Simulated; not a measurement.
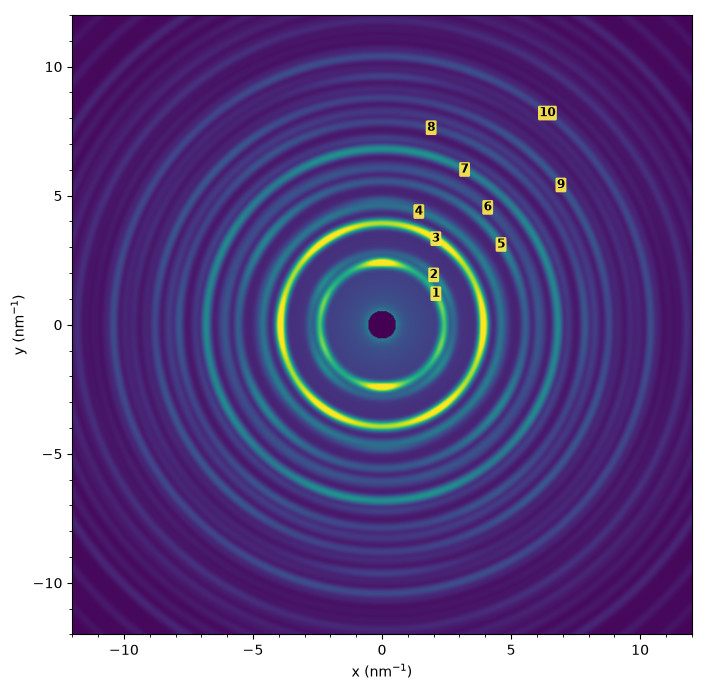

Simulated electron diffraction rings at 300 kV (λ = 0.0197 Å), scale in nm⁻¹ (radius = 1/d), for a sample with fibre texture (March–Dollase model, fibre axis vertical in the picture). Kinematic intensities with B = 1.0 Å² for all atoms, without multiple scattering; brightness goes as intensity to the power 0.5, clipped at the top. Reflections closer than the ring width show as one ring.

The sample is PrTe2, space group Fm-3m, a = 7.191 Å, b = 7.191 Å, c = 7.191 Å, α = 90.00°, β = 90.00°, γ = 90.00°. It is based on the input geometry of an electronic-structure calculation (not necessarily at equilibrium); the starting structure was generated, so it need not be a known form of this composition.

Measure the numbered rings and index them.

Answer.
```csv
ring,radius,d (Å),hkl
1,2.41 nm⁻¹,4.15,111
2,2.78 nm⁻¹,3.60,200
3,3.93 nm⁻¹,2.54,220
4,4.61 nm⁻¹,2.17,311
5,5.56 nm⁻¹,1.798,400
6,6.12 nm⁻¹,1.650 + 1.608,331 + 420
7,6.81 nm⁻¹,1.468,422
8,7.87 nm⁻¹,1.271,440
9,8.80 nm⁻¹,1.137,620
10,10.41 nm⁻¹,0.961,642
```

Which lattice planes lie preferentially normal to the fibre axis?

Answer. The (1 1 1) planes: ring 1 is concentrated at the top and bottom of the pattern (March parameter 0.45).

The PBEsol single point behind this (3 atoms in its input) took 90 s (wall time) on 4 threads (processor not recorded). The program was a development build.
